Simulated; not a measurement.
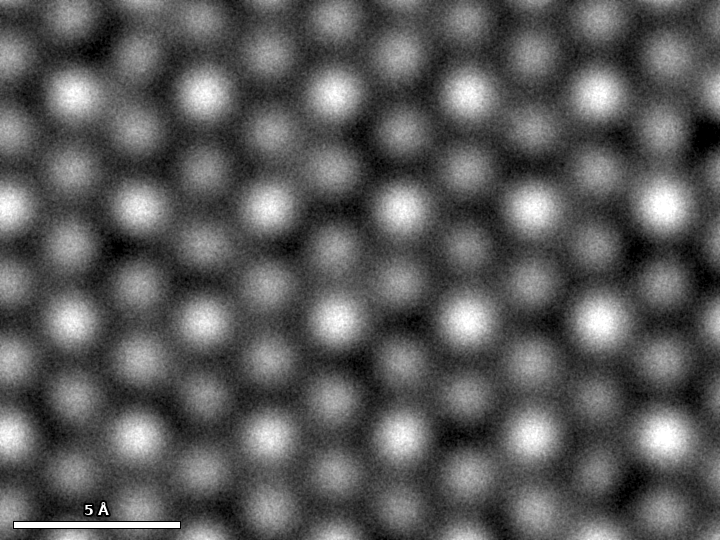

Dark-field STEM-like image of HfTe2 (P-3m1, No. 164). Simulation: incoherent imaging, intensity Z^1.8 per atom, probe width 1.25 Å, thin sample. The probe carries 25 % of its weight in a tail 2.5 times as wide. The display is stretched by a gamma of 0.8; percentages refer to the linear signal. Shot noise and the speckle of an amorphous layer were added. Atomic positions: coordinates from a relaxation with DFT PBE, scalar-relativistic, plane waves, PAW; the starting structure was generated, so it need not be a known form of this composition.

```cif
data_structure
_symmetry_space_group_name_H-M 'P 1'
_symmetry_Int_Tables_number 1
_cell_length_a 3.9815
_cell_length_b 3.9815
_cell_length_c 7.1706
_cell_angle_alpha 90.000
_cell_angle_beta 90.000
_cell_angle_gamma 120.000
_cell_volume 98.44
loop_
_atom_site_label
_atom_site_type_symbol
_atom_site_fract_x
_atom_site_fract_y
_atom_site_fract_z
_atom_site_occupancy
Hf1 Hf 0.00000 0.00000 0.00000 1
Te1 Te 0.33333 0.66667 0.24659 1
Te2 Te 0.66667 0.33333 0.75341 1
```

Question: Along which zone axis is the crystal seen: [001], [131], [100] or [210]? (Directions equivalent by symmetry count as one.)

Answer: [001]. The projected cells are 3.98 × 3.98 Å, 120° for [001]; 2.49 × 3.11 Å, 91° for [131]; 3.45 × 7.17 Å, 90° for [100]; 1.99 × 7.17 Å, 90° for [210], and the image repeats as the [001] one does.

Timing: a run of the PBE cell relaxation behind this (3 atoms in its input) took 17 s of wall time on 2 threads of AMD EPYC 9R45 (Zen 5), with a peak memory of 0.58 GiB. Launch command: `dft run input.yaml --threads 2 --pin off --max-ram 2662MiB --backend cpu --events-out ev --progress --plain --runs-dir out`. The host was shared, and the program was a development build.
